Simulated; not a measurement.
**A series of single points on Ta**

System: Ta (2 atoms in the cell).
Method: DFT, PBEsol, plane waves (420 eV) with PAW, scalar-relativistic, no spin polarisation.

The 5 runs differ only in the geometry, by an even scaling of the cell at fixed fractional positions.

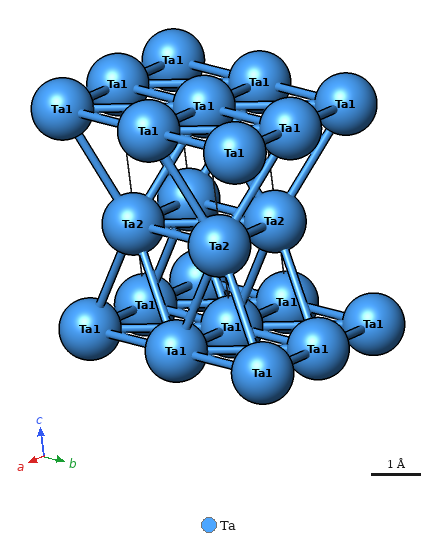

Figure 1. The structure of run 3 (ball-and-stick view of the reduced cell, repeated 2 × 2 × 1, seen slightly off an axis; atoms are numbered from 1 in the order of the input).

**Input of run 3**
```yaml
crystal:
  lattice:
    - [-3.4735395523, 3.4744531054, 1.4210195291]
    - [3.4744531054, -3.4735395523, 1.4210195291]
    - [1.8263955396, 1.8263955396, -1.4193463548]
  atoms:
    - { symbol: Ta, position: [0.9999729445, 2.70555e-05, 1.0] }
    - { symbol: Ta, position: [0.7500270555, 0.2499729445, 0.5] }
hamiltonian:
  xc: pbesol
  pseudopotentials:
    kind: paw
    paw:
      Ta: "pseudopotentials/Ta.paw"
basis:
  ecutwfc: 420
  fft_grid_basis: typed
kpoints:
  mp_grid: { grid: [15, 15, 14], shift: [0, 0, 0] }
magnetization:
  spin_polarized: false
scf:
  occupations: { method: fermi_dirac, width: 0.1 }
  lower_state_search: "off"
output:
  stress: true
```

Run 4 differs from it as follows:
```diff
-    - [-3.4735395523, 3.4744531054, 1.4210195291]
-    - [3.4744531054, -3.4735395523, 1.4210195291]
-    - [1.8263955396, 1.8263955396, -1.4193463548]
+    - [-3.5638014505, 3.5647387429, 1.4579455287]
+    - [3.5647387429, -3.5638014505, 1.4579455287]
+    - [1.8738554651, 1.8738554651, -1.456228876]
```

**Results, with one run withheld**

| run | volume per atom (Å³) | free energy per atom, from the lowest run given (meV) | pressure (GPa) |
| --- | --- | --- | --- |
| 1 | 15.873 | 197.15 | 32.37 |
| 2 | 17.315 | 18.88 | 8.74 |
| 3 | 18.037 | 0.00 | −0.08 |
| 4 | 19.480 | ? | ? |
| 5 | 20.201 | 136.42 | −18.39 |

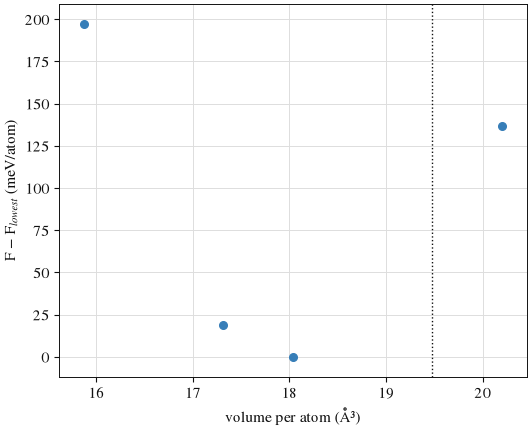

Figure 2. Free energy per atom of the runs given; the dotted line marks run 4.

Estimate the energy of run 4 from the others.

A quadratic polynomial in V^(−2/3) (the Birch–Murnaghan form), fitted to the 4 runs given, misses them by at most 0.27 meV per atom. With x = V^(−2/3) − 0.14699 Å⁻², it reads F = 2.928 + 3581.2 x + 1.1952e+06 x² (meV per atom). At run 4 it gives 65.10 meV per atom, and the run itself gives 64.48. The slope of the fit gives a pressure −dF/dV of −13.34 GPa there, and the run prints −13.40 GPa. The two needn't agree exactly: the fit is approximate, and the printed stress is taken on a finite basis. The fit has its minimum at 18.019 Å³ per atom, where V d²F/dV² gives 200 GPa. Cell shape and fractional positions are held, so this is the stiffness under even scaling; the relaxed bulk modulus wasn't computed. So low a polynomial doesn't follow these energies more closely.

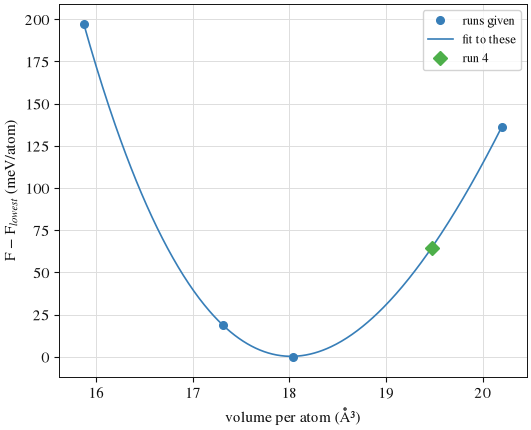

Figure 3. The fit and the withheld run.

**Output, shortened to warnings, some set-up lines, iterations and results (run 4)**
```
Warning: [file] the record states the generating functional pbe (its physics header spells it `PBE`), which answers neither for hamiltonian.xc's functional nor for the pbesol family's — results may be inconsistent (PPs are generated against a specific XC)
Basis set: ecut = 420 eV, 761 PW (Γ)
Symmetry: 4 space group operations
k-points: 848 of 3150
Initial density: superposition of atomic densities (neutral atoms: chi_scale 0, normalization atom), corrected by the library's trained network
[...]
SCF iter   1: F=—  HF=-19612.618316 eV  |F-HF|=—  |Δ(HF+E_count)|=         —  Δρ=5.32e-3  dr2=5.60e-3  ethr=1.77e-3  ⟨swp⟩=5.1  Hψ=63876  notcnv=0
SCF iter   2: F=—  HF=-19612.617905 eV  |F-HF|=—  |Δ(HF+E_count)|=   4.11e-4  Δρ=3.18e-3  dr2=2.30e-3  ethr=2.15e-5  ⟨swp⟩=1.7  Hψ=23788  notcnv=0
SCF iter   3: F=—  HF=-19612.617487 eV  |F-HF|=—  |Δ(HF+E_count)|=   4.18e-4  Δρ=3.55e-4  dr2=2.64e-5  ethr=8.86e-6  ⟨swp⟩=1.5  Hψ=15616  notcnv=0
SCF iter   4: F=—  HF=-19612.617480 eV  |F-HF|=—  |Δ(HF+E_count)|=   7.66e-6  Δρ=1.34e-4  dr2=3.30e-6  ethr=1.02e-7  ⟨swp⟩=2.2  Hψ=20057  notcnv=0
SCF iter   5: F=-19612.617479 eV  HF=-19612.617479 eV  |F-HF|=2.24e-9  |Δ(HF+E_count)|=   3.39e-7  Δρ=1.57e-5  dr2=3.22e-8  ethr=1.27e-8  ⟨swp⟩=2.2  Hψ=18880  notcnv=0
SCF iter   6: F=-19612.617479 eV  HF=-19612.617479 eV  |F-HF|=1.13e-9  |Δ(HF+E_count)|=   2.27e-9  Δρ=3.22e-6  dr2=2.53e-9  ethr=1.24e-10  ⟨swp⟩=1.9  Hψ=46494  notcnv=0
SCF 1 converged in 6 iterations: F = -19612.617479 eV  dr2 = 2.53e-9
SCF converged after 6 iterations
Free energy (F): -19612.617479 eV
Harris-Foulkes:  -19612.617479 eV  (|F-HF|=1.13e-9)
Internal energy: -19612.539825 eV  (E = F + TS)
E sigma→0 (E₀):  -19612.578652 eV
Entropy (-TS):   -0.077654 eV (-38.827 meV/atom)
Fermi energy:    17.072506 eV
--- Per-component energies (eV) ---
  E_band       = -253.662998
  E_kinetic    = 726.952894
  E_local      = -1196.380987  (includes V_loc(G=0)·N_el)
  E_nonlocal   = 33.559542
  E_hartree    = 408.063397
  E_xc         = -431.809839
  E_vxc        = -404.800123  (∫ρ·V_xc dr)
  E_paw        = -16544.159896  (= ΣΔE_a)
  E_vpaw       = -229.120026  (= ΣTr[D̂ρ^β])
  E_aug_tail   = 0.000297  (compensation charges beyond the density's cutoff)
  E_ewald      = -2609.192526
  E_core_change = 0.427293  (= ΣΔE_core)
  E_smearing   = -0.077654  (= −TS)
  E_closure    = 0.000000  (closes the sum)
  Σ components = -19612.617479   (vs F -19612.617479, Δ=0.00e0)
--- Stress (GPa, compression-positive) ---
      -13.688582      -0.669250      -0.030655
       -0.669250     -13.688582      -0.030655
       -0.030655      -0.030655     -12.833638
  P = ⅓ Tr σ = -13.4036 GPa (-134.036 kbar)
```

Warnings of the run: the PAW datasets were made with another functional. Spin–orbit coupling is left out, which matters for Ta.

Cost: 5 timed runs behind this (PBEsol equation of state; inputs of 2 atoms) took 17 to 19 s of wall time each (median 18 s), on 2 threads of Intel Xeon Platinum 8259CL (Skylake/Cascade Lake). The hosts were shared, and the program was a development build.
